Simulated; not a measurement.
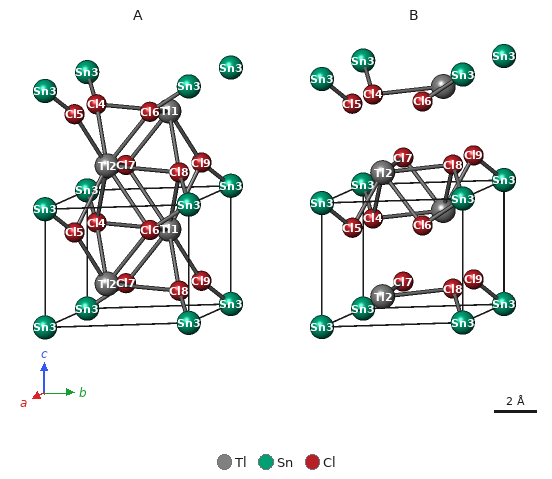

Two geometries of crystalline Tl2SnCl6 (built on the K2TiF6-164 type type), drawn at one scale. One is the start of a relaxation, the other its converged end. A ball-and-stick model of the cell of the calculation, repeated 1 × 1 × 2 with one cell outlined, seen slightly off an axis.

Level of theory: DFT, PBEsol, plane waves, PAW. Settings: plane-wave cutoff 420 eV; k-point mesh 6 × 6 × 4; occupations fermi dirac; smearing width 0.03 eV; no spin polarisation; cell and atoms relaxed; force threshold 0.01 eV/Å; at most 120 steps.

**Which geometry has the lower energy?**

Structure B is the relaxed one. The largest moves relative to the cell, 0.71 Å, are those of Tl1 and Tl2. Tl2 goes along −c. By element the largest moves are Tl 0.71 Å, Cl 0.11 Å. Sn stays in place. Cell: a = b 7.110 → 6.969 Å (−2.0 %), c 5.741 → 6.022 Å (+4.9 %). Volume +0.8 %. Some distances before and after: Tl1–Cl7 3.453 → 4.061 Å, Tl1–Cl7 (another image) 3.728 → 3.199 Å, Sn3–Cl4 2.348 → 2.446 Å, Tl1–Cl4 3.582 → 3.495 Å. The space group stays P-3m1 (No. 164). Over 8 accepted moves (9 points after the start) the energy falls by 73.3 meV per atom. The largest force component goes from 1.2 to 0.0011 eV/Å. The pressure goes from 2.92 to −0.01 GPa. The SCF was repeated once at an unchanged geometry on a basis and grid sized afresh for the cell, which shifted the energy by 0.1 meV per atom at most.

Run time: the PBEsol relaxation behind this (9 atoms in its input) took 12 s on 4 threads of AMD EPYC 9R45 (Zen 5), with a peak memory of 0.83 GiB. Launch command: `dft run input.yaml --threads 4 --pin off --max-ram 4608MiB --backend cpu --events-out ev --progress --plain --runs-dir out`. The host was shared, and the program was a development build.
